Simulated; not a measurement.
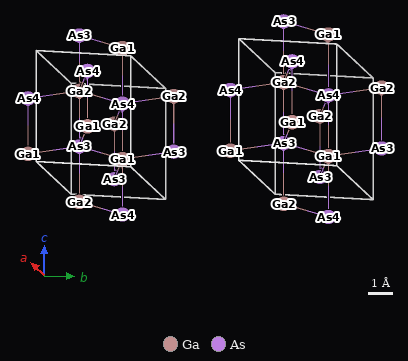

Two geometries of crystalline GaAs (built on the h-MgO (five-fold) type), drawn at one scale. One is the start of a relaxation, the other its converged end. A ball-and-stick model of the cell of the calculation, seen from a free direction.

These are results of DFT, PBEsol, plane waves, PAW, not measurements. (plane-wave cutoff 420 eV; k-point mesh 6 × 6 × 4; occupations fermi dirac; smearing width 0.03 eV; no spin polarisation; cell and atoms relaxed; force threshold 0.01 eV/Å; at most 120 steps)

Which geometry has the lower energy?

The right one is the relaxed one. No atom moves by more than 0.005 Å relative to the cell. Cell: a = b 4.113 → 4.269 Å (+3.8 %), c 5.141 → 5.634 Å (+9.6 %). Volume +18.1 %. Among the contacts that change: Ga1–As4 2.570 → 2.817 Å, Ga1–As3 2.375 → 2.464 Å. The space group stays P6_3/mmc (No. 194). The energy falls by 140 meV per atom in 9 accepted moves (12 points after the start). All forces vanish by symmetry, so only the cell relaxes. Pressure: 15.54 GPa at the start and 0.00 GPa at the end. The line search rejected the trial step at point 7 of the run, counted from 0. The SCF was repeated twice at an unchanged geometry on a basis and grid sized afresh for the cell, which shifted the energy by 1.5 meV per atom at most. Cost: 38 s on 2 threads of Arm Neoverse N1, on a shared host, peak memory 0.4 GiB.
